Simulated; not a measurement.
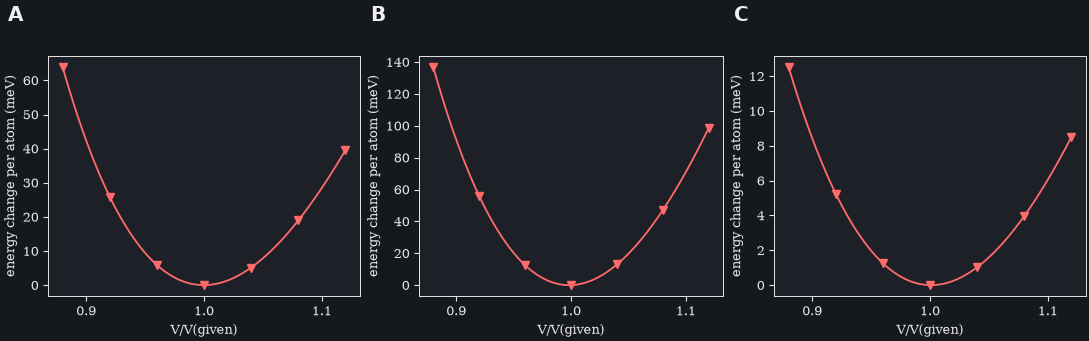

Each panel shows the energy change per atom against V/V(given) for one of these solids: Cs, Im-3m (No. 229), 123.2 Å³/atom; In, C2/m (No. 12), 26.3 Å³/atom; V, Im-3m (No. 229), 13.3 Å³/atom.

Computed with an electronic-structure code: plane-wave DFT, scalar-relativistic PAW made under PBE with cores redone for the functional, no dispersion; the given relaxed cell is scaled uniformly, energy at zero smearing counts from the unscaled cell, pressure at the given Fermi-Dirac smearing is positive in compression. Level: r2SCAN, no spin polarisation.

Question: Which panel belongs to which solid?

Answer: A is In (energy change per atom from 0.00 meV to 63.94 meV, V0 26.29 Å³/atom, B0 41.9 GPa); B is V (energy change per atom from 0 meV to 137 meV, V0 13.26 Å³/atom, B0 193 GPa); C is Cs (energy change per atom from 0.00 meV to 12.53 meV, V0 123.3 Å³/atom, B0 1.85 GPa).

Time and hardware: 21 timed runs behind this (r2SCAN equation of state) needed 6.4 s to 2.4 min of wall time each (median 14 s), on one thread (processor not recorded). The program was a development build.
